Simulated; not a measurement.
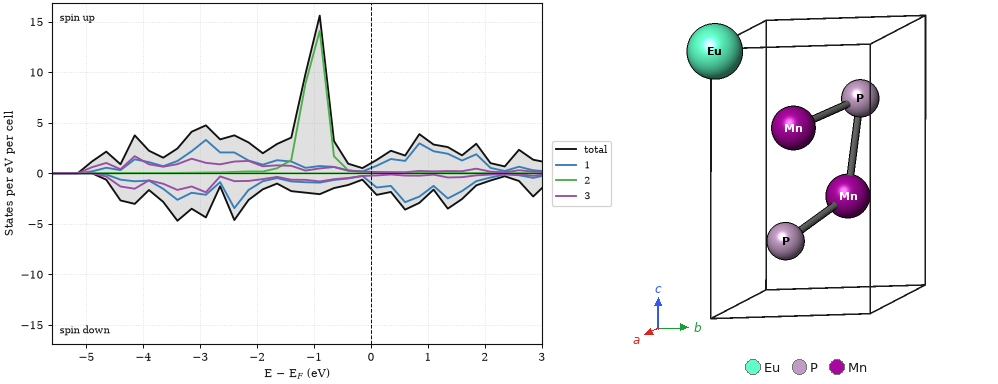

Density of states, beside the structure. Energies are counted from the Fermi level. The partial curves are projected on Löwdin-orthogonalised atomic shells. Spin-down states are drawn negative.

The material is EuMn$_{2}$P$_{2}$, space group P1 (No. 1), 5 atoms in the cell; a = 4.19 Å, b = 4.21 Å, c = 7.12 Å, α = 89.85°, β = 89.98°, γ = 59.84°.

Computed with an electronic-structure code: DFT with PBE, PAW plane waves, U = 4.62 eV, J = 0.65 eV on Eu f, spin-polarised, 5×5×3 k mesh, 420 eV cutoff.

Question: Assign each number in the legend. The candidates: Eu 4f, Mn 3d, P 3p.

Answer: 1 is Mn 3d; 2 is Eu 4f; 3 is P 3p.

Question: What is the density of states at the Fermi level?

Answer: It is a metal. The density of states at the Fermi level isn't well fixed here: it changes fast, and within 0.3 eV it runs from 1.1 to 4 per eV and cell.

This magnetic state lies 10 meV an atom above the lowest one found. The atoms aren't at rest in this cell (largest force 3.6 eV/Å), so the relaxed material can differ. Spin-orbit coupling is left out, which matters for Eu.

Timing: the run behind this (5 atoms in its input) needed 69 s of wall time on one thread (processor not recorded). The program was a development build.
